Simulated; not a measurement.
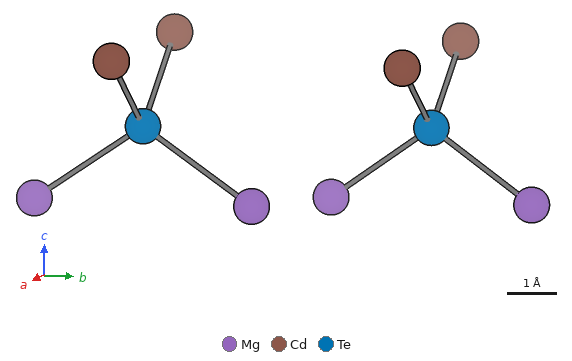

Two geometries of solid MgCd5Te6 (a generated structure, set up in P-4m2) (coarse preliminary run), drawn at one scale. One is the start of a relaxation, the other its converged end. The picture is a ball-and-stick view of the atoms within 4.2 Å of the atom that moves most (axes of the cell of the calculation), seen slightly off an axis.

All numbers below come from DFT PBE, scalar-relativistic, plane waves, PAW. (plane-wave cutoff 420 eV; k-point mesh 4 × 4 × 1; occupations gaussian; smearing width 0.1 eV; no spin polarisation; cell and atoms relaxed; force threshold 0.04 eV/Å; at most 70 steps)

Q: Which geometry has the lower energy?

A: The left one is the relaxed one. The energy falls by 251 meV per atom in 3 accepted moves (4 points after the start). Largest force component: 0.66 eV/Å at the start, 0.028 eV/Å at the end. Pressure: 13.53 GPa at the start and −0.15 GPa at the end. The SCF was repeated once at an unchanged geometry on a basis and grid sized afresh for the cell, which shifted the energy by 1.6 meV per atom at most. The largest moves relative to the cell, 0.056 Å, are those of Te atoms. Largest moves by element: Te 0.056 Å, Cd 0.038 Å. Mg stays in place. The drawn cell changes as follows: a = b 4.330 → 4.688 Å (+8.3 %), c 18.370 → 19.738 Å (+7.4 %); the volume changes by +25.9 %. Some distances before and after: Cd–Te 2.651 → 2.874 Å, Mg–Te 2.651 → 2.832 Å. Among the angles between lasting bonds that change: Mg–Te–Mg 109.5° → 111.7°. The space group stays P-4m2 (No. 115). The run took 78 s on 1 thread of Intel(R) Xeon(R) 6975P-C (Granite Rapids) (shared host), peak memory 0.83 GiB.
